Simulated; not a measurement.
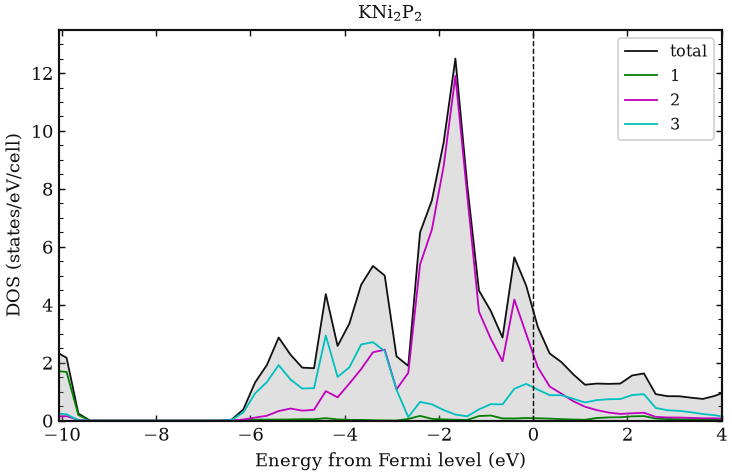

Density of states. Energies are counted from the Fermi level. The partial curves are projected on Löwdin-orthogonalised atomic shells.

Calculation on KNi2P2, space group I4/mmm, 5 atoms in the cell.

Computed with an electronic-structure code: DFT with r2SCAN, PAW plane waves, no spin polarisation, 9×9×9 k mesh.

**Assign each number in the legend. The candidates: Ni 3d, P 3p, P 3s.**

1 is P 3s; 2 is Ni 3d; 3 is P 3p.

**Metal or insulator, and how many states lie at the Fermi level?**

It is a metal. The density of states at the Fermi level is about 4 per eV and cell (mean within 0.25 eV), or 0.79 per atom.

The run has no spin polarisation, so a magnetic state may lie lower. The structure was built from a prototype or by substitution, so it need not be a known phase. The atoms aren't at rest in this cell (largest force 1.4 eV/Å), so the relaxed material can differ. The cell is at −6 GPa in this functional.

The run behind this (5 atoms in its input) took 61 s (wall time) on one thread (processor not recorded). The program was a development build.
